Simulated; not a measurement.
System: BeH₂, space group P2_1 (No. 4) (cell built by us, not taken from a database).

Input of the run:
```
crystal:
  lattice:
    - [6.5622004789, 0.0, 0.0020314555]
    - [0.0, 4.0325760598, 0.0]
    - [-3.204892604, 0.0, 5.8996264497]
  atoms:
    - { symbol: Be, position: [0.4993118367, 0.6700887415, 0.8855723808] }
    - { symbol: Be, position: [0.8927567469, 0.9556895536, 0.5045763287] }
    - { symbol: Be, position: [0.108402655, 0.3780187225, 0.1149716102] }
    - { symbol: Be, position: [0.891597345, 0.8780187225, 0.8850283898] }
    - { symbol: Be, position: [0.5006881633, 0.1700887415, 0.1144276192] }
    - { symbol: Be, position: [0.1072432531, 0.4556895536, 0.4954236713] }
    - { symbol: H, position: [0.6597338821, 0.7675122996, 0.8093275015] }
    - { symbol: H, position: [0.6112716873, 0.4431879932, 0.0695842966] }
    - { symbol: H, position: [0.3887283127, 0.9431879932, 0.9304157034] }
    - { symbol: H, position: [0.3277412392, 0.5069868139, 0.6886104071] }
    - { symbol: H, position: [0.8786430529, 0.0675255323, 0.6989095274] }
    - { symbol: H, position: [0.6722587608, 0.0069868139, 0.3113895929] }
    - { symbol: H, position: [0.9148537489, 0.6019417759, 0.5060663166] }
    - { symbol: H, position: [0.0851462511, 0.1019417759, 0.4939336834] }
    - { symbol: H, position: [0.9497235562, 0.1088440922, 0.0655948522] }
    - { symbol: H, position: [0.0502764438, 0.6088440922, 0.9344051478] }
    - { symbol: H, position: [0.3402661179, 0.2675122996, 0.1906724985] }
    - { symbol: H, position: [0.1213569471, 0.5675255323, 0.3010904726] }
basis:
  ecutwfc: 420
kpoints:
  mp_grid: { grid: [4, 6, 4] }
hamiltonian:
  xc: pbe
scf:
  occupations: { method: fixed }
output:
  forces: true
  stress: true
  eigenvalues: true
  polarization: {}
elastic:
  mode: relaxed_ion
  stencil: two_point
```

Run as:
```bash
dft run input.yaml --threads 1 --pin off --max-ram 2560MiB --backend cpu --events-out ev --progress --plain --runs-dir out
```

Computed with an electronic-structure code: proper piezoelectric stress tensor of an insulator from Berry phases at small strains, Voigt columns xx yy zz yz xz xy, Cartesian axes of the cell vectors; plane waves with PAW datasets, Γ-centred k mesh. Level: PBE, no spin polarisation.

- wave cutoff: 420 eV
- k mesh: 4×6×4
- occupations: fixed
- pressure: 0 GPa
- ions: relaxed
- strain amplitude: 0.002

What does the calculation give for the piezoelectric tensor e in Voigt notation?

The largest component is e22 = −0.119 C/m². Eight components exceed 1 % of the largest: e14 = 0.003, e16 = −0.004, e21 = 0.003, e22 = −0.119, e23 = −0.034, e25 = −0.046, e34 = 0.054, e36 = 0.026 C/m².

|  | xx | yy | zz | yz | xz | xy |
| --- | --- | --- | --- | --- | --- | --- |
| x | 0.000 | 0.000 | 0.000 | 0.003 | 0.000 | −0.004 |
| y | 0.003 | −0.119 | −0.034 | 0.000 | −0.046 | 0.000 |
| z | 0.000 | 0.000 | 0.000 | 0.054 | 0.000 | 0.026 |

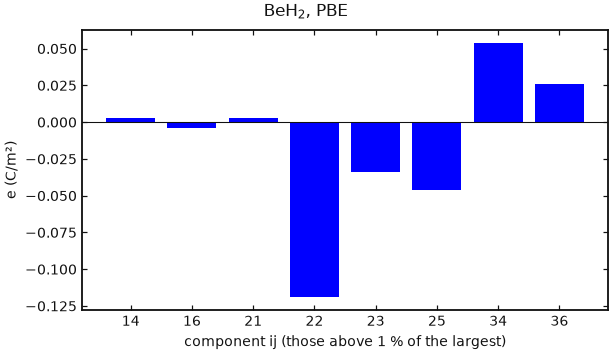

Timing: the PBE elastic-constant run behind this (18 atoms in its input) took 21 min of wall time on one thread of Arm Neoverse V1, with a peak memory of 0.53 GiB. The host was shared, and the program was a development build.
